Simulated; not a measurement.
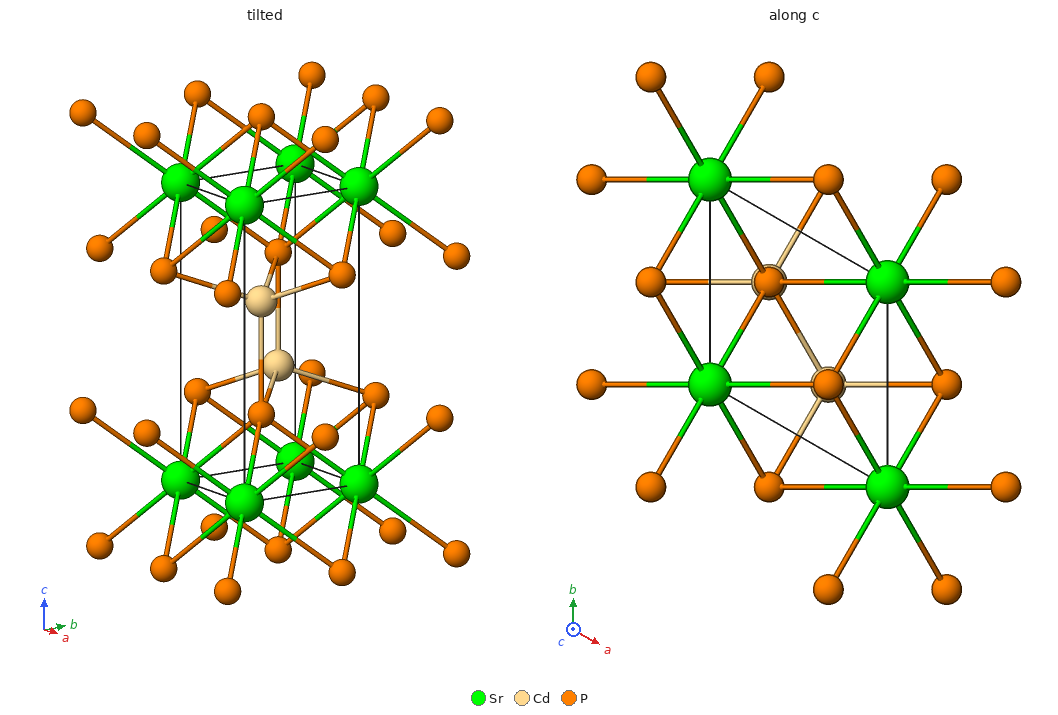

An orthographic ball-and-stick view of the structure, slightly off an axis and along the c axis. Atoms at the boundary of the conventional unit cell (the box) are drawn once for each face, edge or corner they touch. A few atoms beyond the faces are included. Cell: a = 4.39 Å, b = 4.39 Å, c = 7.29 Å, α = 90.00°, β = 90.00°, γ = 120.00°.

The structure is a generated cell, made by putting these elements into a known structure type (the compound may or may not exist in this form); no relaxation was done. It was run through an electronic-structure code as a DFT input.

Q: State composition, symmetry and coordination.

A: Formula: SrCd2P2. It is primitive hexagonal, space group P-3m1 (No. 164). The prototype is CaAl₂Si₂ type. Content of the cell: 1 Sr, 2 Cd, 2 P (Z = 1). Sr is linked to six P in an octahedral arrangement at about 3.1 Å. The coordination shell of Cd holds four P in a tetrahedral arrangement at about 2.7 to 2.8 Å. About every P there are four Cd and three Sr (about 2.7 to 2.8 Å to Cd, 3.1 Å to Sr). With all bonds counted the structure is a three-dimensional framework. Leaving out the bonds to Sr, what remains is CdP layers parallel to (001).

Computational set-up: DFT, PAW plane waves, PBE, plane waves up to 420 eV, k-points about 0.24 Å⁻¹ apart, cold smearing of 0.032 eV, no spin polarisation.

Q: What is the electronic character?

A: A semiconductor at this level, with a gap of 0.70 eV on the k-mesh.

Q: How charged are the atoms, by the Bader scheme?

A: Sr +1.41 e; Cd +0.49 e; P -1.19 e.

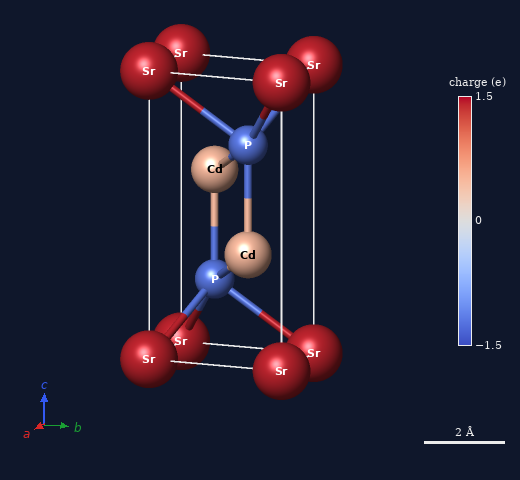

The atoms coloured by those charges. The run's cell of 5 atoms is drawn, so axes and origin can differ from the first picture.

Q: Are forces and stress small enough to call this relaxed?

A: No. The largest force is 0.14 eV/Å, on Cd. The pressure is -0.1 GPa, close to zero.

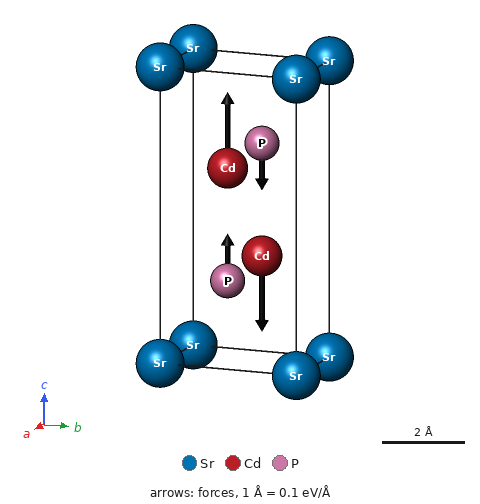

The forces as arrows. The run's cell of 5 atoms is drawn, so axes and origin can differ from the first picture.

The run behind this (5 atoms in its input) took 63 s of wall time on one thread (processor not recorded). The program was a development build.
